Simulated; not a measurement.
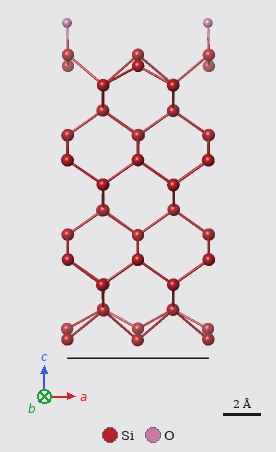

This is the input geometry for a relaxation of a slab of composition Si48O. The picture is a ball-and-stick view of the cell of the calculation, outlined in the plane, without the vacuum (origin shifted), seen along the b axis.

Level of theory: DFT, PBEsol, PAW, plane waves.

Input
```yaml
crystal:
  lattice:
    - [5.432790, 5.432790, 0.000000]
    - [-5.432790, 5.432790, 0.000000]
    - [0.000000, 0.000000, 28.940171]
  atoms:
    - { symbol: Si, position: [0.997117, 0.094015, 0.231078] }
    - { symbol: Si, position: [0.998778, 0.995534, 0.428830] }
    - { symbol: Si, position: [0.998264, 0.999486, 0.616971] }
    - { symbol: Si, position: [0.495802, 0.409396, 0.252118] }
    - { symbol: Si, position: [0.502808, 0.505210, 0.429980] }
    - { symbol: Si, position: [0.497481, 0.500466, 0.616618] }
    - { symbol: Si, position: [0.248375, 0.998136, 0.288305] }
    - { symbol: Si, position: [0.252048, 0.994233, 0.476804] }
    - { symbol: Si, position: [0.247381, 0.001757, 0.663075] }
    - { symbol: Si, position: [0.750521, 0.498046, 0.289549] }
    - { symbol: Si, position: [0.744865, 0.502703, 0.475388] }
    - { symbol: Si, position: [0.751745, 0.498590, 0.664118] }
    - { symbol: Si, position: [0.999576, 0.408995, 0.252743] }
    - { symbol: Si, position: [0.999596, 0.504068, 0.429029] }
    - { symbol: Si, position: [0.006229, 0.501614, 0.617251] }
    - { symbol: Si, position: [0.498228, 0.094263, 0.232292] }
    - { symbol: Si, position: [0.499859, 0.997524, 0.429846] }
    - { symbol: Si, position: [0.501806, 0.003937, 0.617507] }
    - { symbol: Si, position: [0.246078, 0.501616, 0.288875] }
    - { symbol: Si, position: [0.254194, 0.501227, 0.476613] }
    - { symbol: Si, position: [0.251132, 0.500330, 0.663932] }
    - { symbol: Si, position: [0.754382, 0.997007, 0.287201] }
    - { symbol: Si, position: [0.754335, 0.998317, 0.475973] }
    - { symbol: Si, position: [0.748261, 0.996738, 0.663776] }
    - { symbol: Si, position: [0.249262, 0.746972, 0.335294] }
    - { symbol: Si, position: [0.250254, 0.752308, 0.523078] }
    - { symbol: Si, position: [0.248969, 0.748754, 0.710758] }
    - { symbol: Si, position: [0.754894, 0.248088, 0.336445] }
    - { symbol: Si, position: [0.753240, 0.253277, 0.523989] }
    - { symbol: Si, position: [0.754566, 0.250481, 0.711211] }
    - { symbol: Si, position: [0.998664, 0.252897, 0.382077] }
    - { symbol: Si, position: [0.998103, 0.249415, 0.570822] }
    - { symbol: Si, position: [0.999324, 0.160338, 0.768792] }
    - { symbol: Si, position: [0.502457, 0.749057, 0.382441] }
    - { symbol: Si, position: [0.500009, 0.744878, 0.569679] }
    - { symbol: Si, position: [0.502374, 0.653542, 0.747735] }
    - { symbol: Si, position: [0.250015, 0.248871, 0.335698] }
    - { symbol: Si, position: [0.251829, 0.246242, 0.524168] }
    - { symbol: Si, position: [0.249595, 0.252056, 0.712163] }
    - { symbol: Si, position: [0.745059, 0.746845, 0.334945] }
    - { symbol: Si, position: [0.749082, 0.747131, 0.524130] }
    - { symbol: Si, position: [0.750873, 0.747351, 0.711462] }
    - { symbol: Si, position: [0.998854, 0.748605, 0.382776] }
    - { symbol: Si, position: [0.999712, 0.746992, 0.570156] }
    - { symbol: Si, position: [0.000232, 0.840797, 0.747816] }
    - { symbol: Si, position: [0.501494, 0.249717, 0.383202] }
    - { symbol: Si, position: [0.495571, 0.244688, 0.570542] }
    - { symbol: Si, position: [0.502411, 0.337332, 0.768594] }
    - { symbol: O, position: [0.495144, 0.342571, 0.828711] }
kpoints:
  mp_grid: { grid: [3, 3, 1] }
hamiltonian:
  xc: pbesol
scf:
  occupations: { method: fermi_dirac, width: 0.01 }
relax:
  f_tol: 0.03
  max_steps: 80
  escape_saddle: false
  adjacent_minimum: "off"
output:
  forces: true
  eigenvalues: true
  populations: true
```

Run as
```bash
dft run in.yaml --threads 8 --pin off --max-ram 118750MiB --runs-dir r --events-out ev --progress --plain --backend cuda --devices 0, --max-vram 170GiB
```

What does the optimiser find from here?

The largest move relative to the structure's centre is that of Si33, 1.02 Å at 17° to the normal (−c side). Largest moves by element: Si 1.02 Å, O 0.49 Å. The lattice vectors keep their values. Near-neighbour distances that change, for instance: Si24–Si33 3.813 → 3.024 Å, Si9–Si33 3.805 → 3.024 Å, Si4–Si28 3.384 → 3.017 Å, Si33–Si39 2.623 → 2.319 Å. Bond angles that change, for instance: Si33–Si30–Si48 101.2° → 128.1°, Si33–Si39–Si48 102.8° → 128.1°, Si30–Si33–Si39 93.3° → 117.7°. The energy falls by 3.860 eV per cell of the calculation in 16 geometry steps. The largest force component goes from 5.1 to 0.0058 eV/Å.

Step by step:

| step | E − E(0), meV/atom | largest force component, eV/Å |
| --- | --- | --- |
| 0 | 0.00 | 5.1246 |
| 1 | -39.82 | 3.5366 |
| 2 | -63.64 | 0.5903 |
| 3 | -70.07 | 0.3147 |
| 4 | -72.16 | 0.3546 |
| 5 | -72.66 | 0.3219 |
| 6 | -72.92 | 0.1907 |
| 7 | -73.29 | 0.1779 |
| 8 | -73.76 | 0.2063 |
| 9 | -74.53 | 0.2589 |
| 10 | -75.71 | 0.2744 |
| 11 | -77.37 | 0.1634 |
| 12 | -78.28 | 0.1871 |
| 13 | -78.44 | 0.6168 |
| 14 | -78.70 | 0.2566 |
| 15 | -78.75 | 0.0379 |
| 16 | -78.77 | 0.0058 |

After the run, drawn alike:

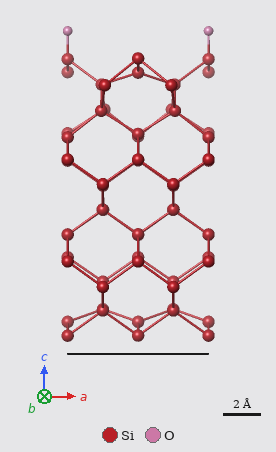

The PBEsol relaxation behind this (49 atoms in its input) needed 12 s of wall time on one NVIDIA GB200 GPU, with 8 threads of Arm Neoverse V2. The host was shared, so the time is rough. The program was a development build.
